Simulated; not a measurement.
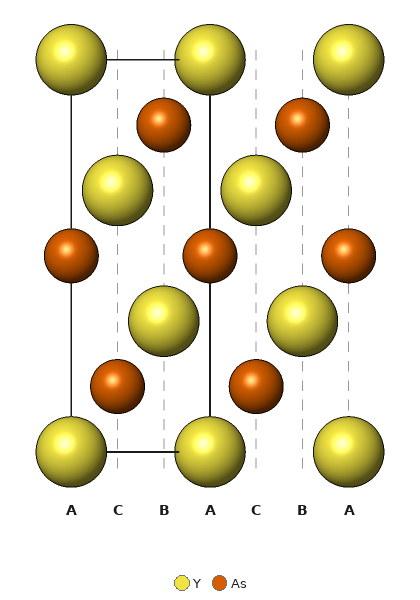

Projection along an edge of the hexagonal mesh, stacking direction [111] upwards. The dashed lines mark the three columns A (0, 0), B (1/3, 2/3) and C (2/3, 1/3). The box is the hexagonal cell of the face-centred cubic lattice. The sequence starts with the first layer at or above the cell's origin.

YAs (space group Fm-3m, No. 225): the geometry relaxed with DFT, PBE, PAW with the program's default frozen-core files, scalar-relativistic; the starting structure was generated, so it need not be a known form of this composition.

Q: List the layers of one repeat.

A: Y(A) – As(C) – Y(B) – As(A) – Y(C) – As(B) (six layers in 10.09 Å).

Q: How are the As layers alone stacked?

A: As layers alone: CAB, the cubic close-packed type.

Q: Which positions between or in the As layers do the other atoms fill?

A: Y: three octahedral sites (per hexagonal cell).

Time and hardware: the run behind this (2 atoms in its input) took 11 s of wall time on one thread (processor not recorded). The command was `dft run input.yaml --threads 1 --pin off --max-ram 2048MiB --backend cpu --events-out ev --progress --plain --runs-dir out`. The program was a development build.
